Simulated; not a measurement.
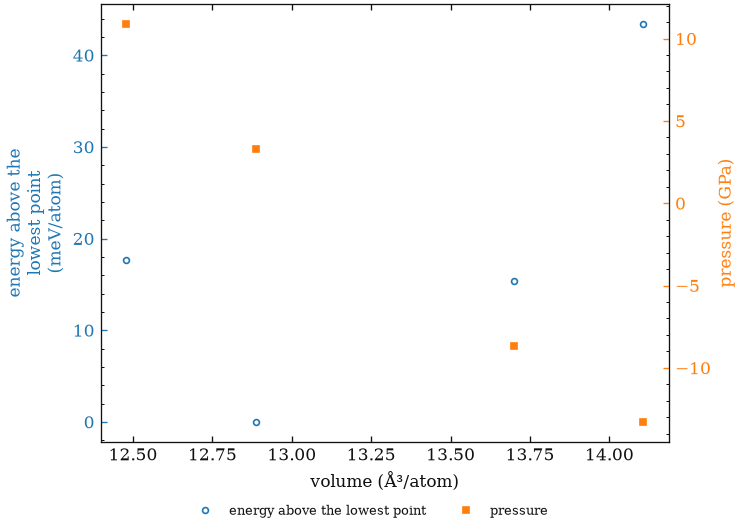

The picture above shows the energy above the lowest point and pressure against volume for CeO₂, space group Fm-3m (No. 225) (one of a set of cubic test structures, which need not be the stable phase).

Calculation (development build): equation of state of a cubic crystal from periodic Kohn-Sham density functional theory without spin, third-order Birch-Murnaghan fit to the free energies; pressure corrected for the finite basis. Level: HSE06.

| setting | value |
| --- | --- |
| structure type | fluorite |
| atoms in cell | 3 |
| space group number | 225 |
| lattice centring | face-centred primitive |
| k mesh | 4×4×4 |
| occupation method | Fermi–Dirac |
| occupation width | 0.05 eV |
| wave cutoff | 930 eV |
| datasets | hand-made PAW |
| density tolerance | 1e-10 eV |
| bands | 16 |
| density cutoff ratio | 8 |
| search for lower states | default |
| exchange singularity | regularized |

The point at volume 13.29 Å³/atom is left out of the plot. What does the calculation give there?

| volume (Å³/atom) | energy above the lowest point (meV/atom) | pressure (GPa) |
| --- | --- | --- |
| 13.29 | 0.1 | −3.2 |

Limits of the calculation: modest k-mesh, values are not fully converged in k.
